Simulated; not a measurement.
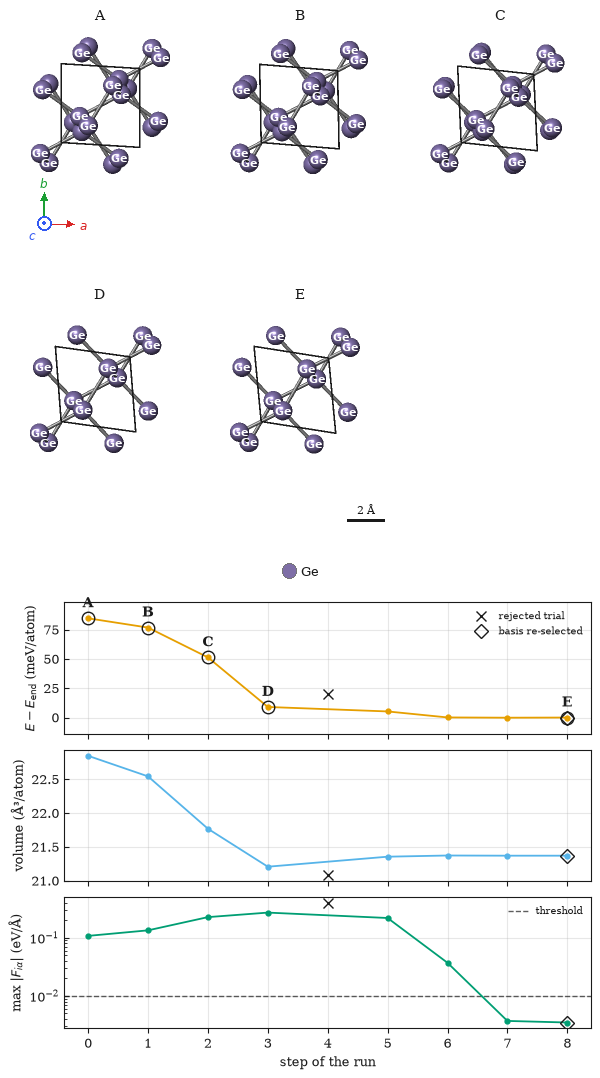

Frames of a relaxation of crystalline Ge (a generated structure, set up in Ccce), marked on the history of the run. A ball-and-stick model of the cell of the calculation, seen along the c axis.

Level of theory: DFT PBE, scalar-relativistic, plane waves, PAW. (plane-wave cutoff 420 eV; k-point mesh 10 × 10 × 4; occupations gaussian; smearing width 0.1 eV; no spin polarisation; cell and atoms relaxed; force threshold 0.01 eV/Å; at most 80 steps)

> What happens along the run?

After 6 accepted moves (8 points after the start) the energy has fallen by 84.8 meV per atom. The largest force component goes from 0.11 to 0.0035 eV/Å. Pressure: 0.16 GPa at the start and 0.01 GPa at the end. The line search rejected the trial step at point 4 of the run, counted from 0. The SCF was repeated once at an unchanged geometry on a basis and grid sized afresh for the cell, which shifted the energy by 0.1 meV per atom at most. The largest moves relative to the cell, 0.21 Å, are those of Ge atoms. Cell: a = b 4.358 → 4.173 Å (−4.2 %), c 9.642 → 10.133 Å (+5.1 %), γ 93.5° → 104.3°. Volume −6.5 %. Among the contacts that change: Ge–Ge 3.534 → 2.674 Å, Ge–Ge 2.518 → 2.649 Å, Ge–Ge 2.544 → 2.649 Å, Ge–Ge 2.598 → 2.673 Å. New near contacts form: Ge–Ge (3.53 → 2.67 Å). Bond angles that change, for instance: Ge–Ge–Ge 96.4° → 85.2°, Ge–Ge–Ge 116.4° → 106.8°, Ge–Ge–Ge 103.5° → 107.0°. The space group (tolerance 0.01 Å) goes from Ccce (No. 68) to Fmmm (No. 69). Cost: 12 min on 1 thread of Arm Neoverse V1, on a shared host, peak memory 0.98 GiB. Energy changes below include the shifts from bases selected anew. From step 0 to 1: Ge atoms move most (0.03 Å), volume −1.3 %, energy −7.9 meV per atom. From step 1 to 2: Ge atoms move most (0.09 Å), volume −3.4 %, energy −25.5 meV per atom. From step 2 to 3: Ge atoms move most (0.11 Å), volume −2.6 %, energy −42.3 meV per atom. From step 3 to 8: Ge atoms move most (0.03 Å), volume +0.8 %, energy −9.0 meV per atom.
